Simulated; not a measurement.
# Run report: MoS, single-point calculation (part 2 of 2)

Continued. System: MoS (F-43m, 2 atoms in the cell). Method: DFT, r2SCAN, plane waves, PAW, spin-polarised; cutoff 450 eV, 12×12×12 k-mesh, Gaussian smearing of 0.05 eV, collinear spins. The structure was built on a prototype by a generator; it need not be a known phase.

Geometry of the input (Å; fractional positions):
```
0.0000  2.6777  2.6777
2.6777  0.0000  2.6777
2.6777  2.6777  0.0000
Mo 0.0000  0.0000  0.0000
S  0.2500  0.2500  0.2500
```

```
this state was not tested for a lower state beside it, because the mixer in use, unlike msr1, does not test its closes by its own steps (another_mixer; see scf.mixing.algorithm and scf.lower_state_search)
SCF converged after 19 iterations
Magnetization: 1.2296 μB (10.6148 up, 9.3852 down)
Absolute magnetization: 1.2928 μB (∫|ρ↑−ρ↓|, with the PAW one-centre terms)
Spin contamination: 0.0229 ħ² per cell (⟨S²⟩ above its minimum at these occupations)
Per-site moments (μB) at R_I (Å): [(0.8144447784870951, 0.9565528708781773), (0.00728421285469948, 0.9565528708781773)]
Free energy (F): -5873.586285 eV
Harris-Foulkes:  -5873.586285 eV  (|F-HF|=4.46e-10)
Internal energy: -5873.584752 eV  (E = F + TS)
E sigma→0 (E₀):  -5873.585518 eV
Entropy (-TS):   -0.001533 eV (-0.766 meV/atom)
Fermi energy:    12.134915 eV
--- Per-component energies (eV) ---
  E_band       = -171.125663
  E_kinetic    = 551.326765
  E_local      = -1361.459555  (includes V_loc(G=0)·N_el)
  E_nonlocal   = 172.974513
  E_hartree    = 473.340587
  E_xc         = -270.193023
  E_vxc        = -350.582533  (∫ρ·V_xc dr)
  E_paw        = -3828.063264  (= ΣΔE_a)
  E_vpaw       = -151.418698  (= ΣTr[D̂ρ^β])
  E_aug_tail   = 0.000015  (compensation charges beyond the density's cutoff)
  E_vtau       = 21.351471  (kinetic-family band-sum trace: ∫τ·v_τ [+ j·A + Jᵃ·Aᵃ] dr)
  E_ewald      = -1611.179819
  E_core_change = -0.330970  (= ΣΔE_core)
  E_smearing   = -0.001533  (= −TS)
  E_closure    = 0.000000  (closes the sum)
  Σ components = -5873.586285   (vs F -5873.586285, Δ=0.00e0)
--- Forces (eV/Å), atoms counted from 1 ---
  atom   1  Mo     0.00000000    -0.00000000    -0.00000000
  atom   2  S      0.00000000     0.00000000    -0.00000000
  max |Σ_I F_I| component: 1.50e-16 eV/Å
--- Stress (GPa, compression-positive) ---
        0.120632       0.000000       0.000000
        0.000000       0.120632      -0.000000
        0.000000      -0.000000       0.120632
  P = ⅓ Tr σ = 0.1206 GPa (1.206 kbar)
--- Band table (eV; the first three rows and the last of 144) ---
  k-point 0 ↑: bands = ["-51.2377", "-24.7135", "-24.7135", "-24.7135", "-3.7260", "5.9429", "5.9429", "5.9429", "10.4657", "10.4657", "13.7395", "16.5003", "16.5003", "16.5003", "20.4246", "20.4246"]
  k-point 1 ↑: bands = ["-51.2373", "-24.7209", "-24.7145", "-24.7145", "-3.6720", "5.8732", "5.9794", "5.9794", "10.4425", "10.4425", "13.9809", "16.2465", "16.4782", "16.4782", "20.0658", "20.4507"]
  k-point 2 ↑: bands = ["-51.2360", "-24.7411", "-24.7173", "-24.7173", "-3.5240", "5.7194", "6.0746", "6.0746", "10.4122", "10.4122", "14.4237", "15.7640", "16.3159", "16.3159", "19.3082", "20.5859"]
  k-point 71 ↓: bands = ["-50.3784", "-23.8371", "-23.7989", "-23.7794", "-2.6162", "6.0008", "6.5232", "7.5142", "10.2156", "11.4794", "13.3043", "13.7533", "15.3588", "19.7282", "21.0131", "21.5710"]
```

## File rho_z.tsv
```
# z_ang	rho[e/angstrom^3]	rho_spin[e/angstrom^3]
# format = dft-planar-average/11
# lattice	0.000000000	2.677653612	2.677653612
# lattice	2.677653612	0.000000000	2.677653612
# lattice	2.677653612	2.677653612	0.000000000
# sites	2
# site	42	0.000000000	0.000000000	0.000000000
# site	16	1.338826806	1.338826806	1.338826806
0.000000	1.043508e0	4.868945e-2
0.140251	1.067992e0	5.247743e-2
0.280502	1.052686e0	6.038086e-2
0.420753	9.870682e-1	6.602696e-2
0.561004	8.734099e-1	6.431186e-2
0.701254	7.336318e-1	5.482182e-2
0.841505	5.988819e-1	4.121644e-2
0.981756	4.930191e-1	2.797530e-2
1.122007	4.222480e-1	1.742907e-2
1.262258	3.767775e-1	9.848806e-3
1.402509	3.421486e-1	5.081630e-3
1.542760	3.085238e-1	2.690356e-3
1.683011	2.723672e-1	1.917432e-3
1.823262	2.351779e-1	2.217015e-3
1.963512	2.011646e-1	3.266368e-3
2.103763	1.739939e-1	4.960358e-3
2.244014	1.556978e-1	7.340796e-3
2.384265	1.478275e-1	1.052953e-2
2.524516	1.525999e-1	1.483320e-2
2.664767	1.754018e-1	2.052215e-2
2.805018	2.270166e-1	2.816072e-2
2.945269	3.184865e-1	3.844242e-2
3.085520	4.505760e-1	5.012379e-2
3.225770	6.081942e-1	5.933660e-2
3.366021	7.645763e-1	6.219032e-2
3.506272	8.943186e-1	5.821101e-2
3.646523	9.864389e-1	5.164498e-2
```

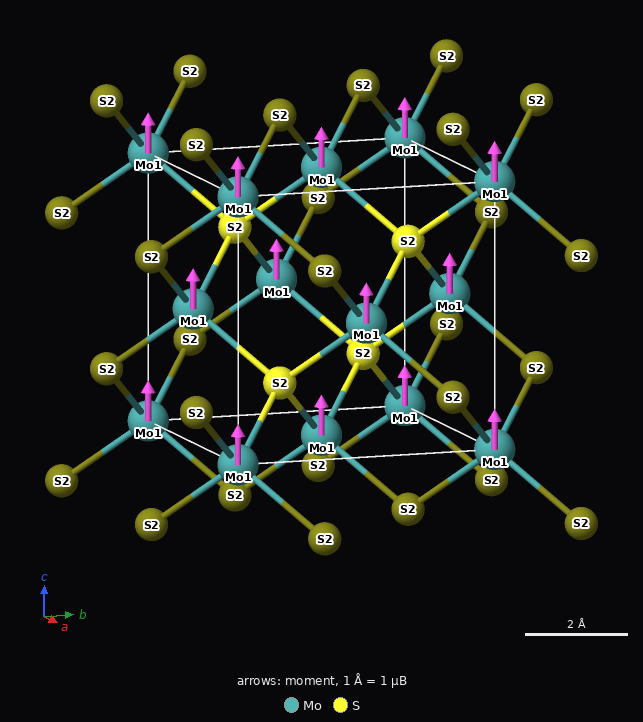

Figure 1. Magnetic moments of the sites as pink arrows (ball-and-stick view of the cell 4 times as large as that of the calculation, set on its symmetry axes, seen slightly off an axis; neighbours outside the cell are drawn fainter; atoms are numbered from 1 in the order of the input); small moments hardly show. The run is collinear, so the axis drawn is arbitrary. Site moments: Mo1 (0.81 μB). They are counted near the atoms and needn't add up to the moment of the cell.

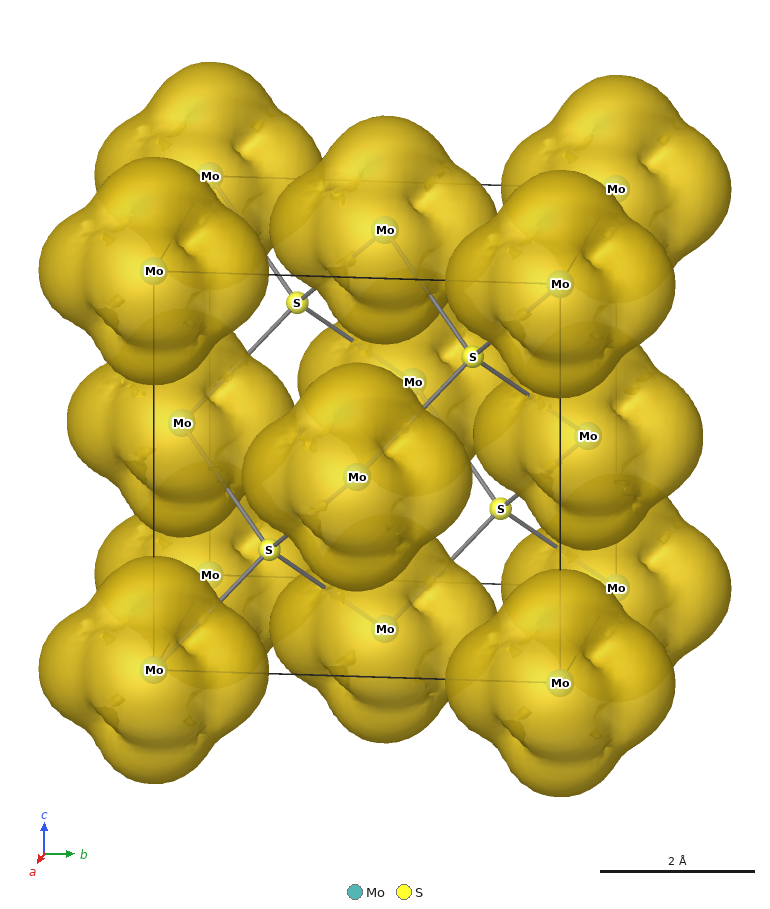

Figure 2. Isosurfaces of the spin density (up minus down) at +0.03 (yellow) and −0.03 e/Å³ (cyan), seen at an oblique angle. Sticks mark near contacts. The outline is the cell set on symmetry axes. The cell of the calculation (2 atoms) carries 1.2 μB net. Only one sign reaches the isovalue. The fields are those of the smooth PAW valence density.

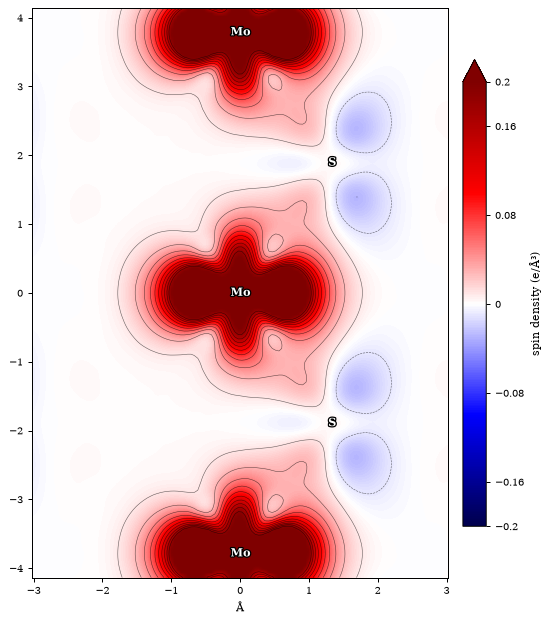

Figure 3. Magnetisation density (up minus down) on the (110) plane of the conventional cell. The section cuts through Mo and S sites. The cell of the calculation (2 atoms) carries 1.2 μB net.

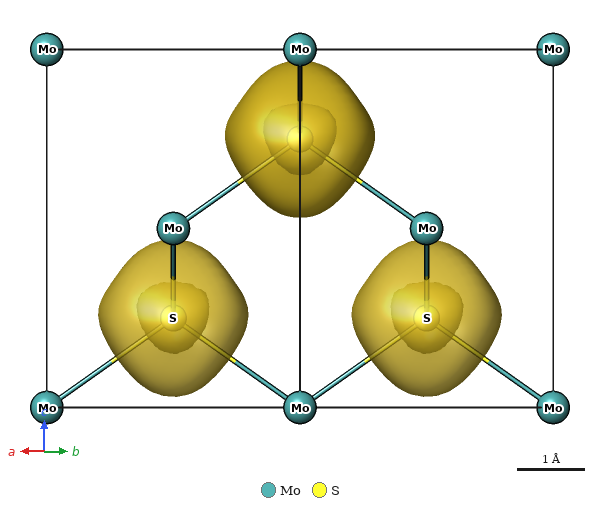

Figure 4. Isosurface of the electron localisation function at 0.65 (yellow), seen along [110]. Core shells and regions of very low density are left out. Sticks mark near contacts. The outline is the cell set on symmetry axes. Along the contacts the grid gives the following. Mo–S (2.32 Å): the ELF is about 0.45 at the midpoint.

## Results in brief

```csv
quantity,value
outcome,converged
space group (tolerance 0.01 Å),F-43m (216)
electrons treated,20
free energy,−5873.5863 eV
Fermi energy,12.135 eV
net moment of the cell,1.23 μB
integrated absolute moment,1.29 μB
pressure,0.12 GPa
largest force (length of the vector),under 0.001 eV/Å
hardware,"2 threads of Arm Neoverse V2, 24 GiB of memory available, shared host"
wall time,17 s (CPU time 33 s)
peak memory,0.47 GiB
```

## Remarks

Settings noted for this run: scf.lower_state_search = "light", basis.ecutwfc = "450 eV". Warnings of the run: the cutoff is below the recommended one; no lower state was ruled out.
